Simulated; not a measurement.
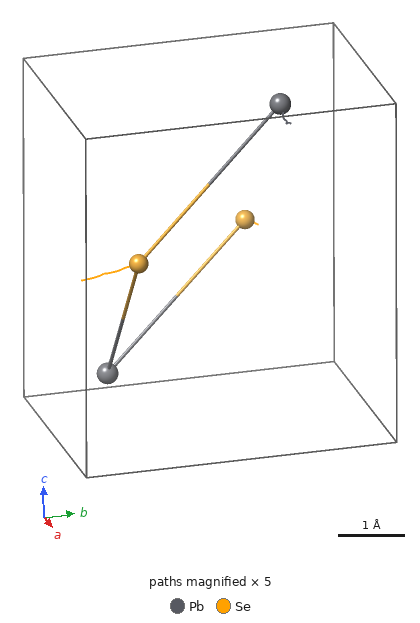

A Born-Oppenheimer molecular dynamics run of an amorphous cell of composition PbSe (4 atoms in the cell), 45 fs long. Lines trace each atom's path, in the colour of its element; spheres stand at the starting positions. The excursions are magnified 5 times. Seen slightly off an axis in the simulation cell.

Method: DFT, PAW plane waves, PBE. Run with plane-wave cutoff 420 eV; k-point mesh 3 × 3 × 3; Fermi-Dirac smearing 0.1 eV; Langevin thermostat and barostat (NPT); set temperature 1200 K; time step 1.5 fs; target pressure 0 GPa.

**What do the traces tell about the motion?**

In the second half of the run the atoms are, in the root-mean-square, this far from where they began (common drift taken out): Pb 0.12 Å, Se 0.10 Å. The run lasts only 45 fs, too short to tell vibration from diffusion.

Limits of the set-up: the k-point mesh may be coarse for a cell with partly filled bands; the periodic images lie only 4.8 Å apart, so the values are limited by the cell's size.

The run took 2.7 min on 2 threads of Arm Neoverse N1, on a shared host, peak memory 0.42 GiB.
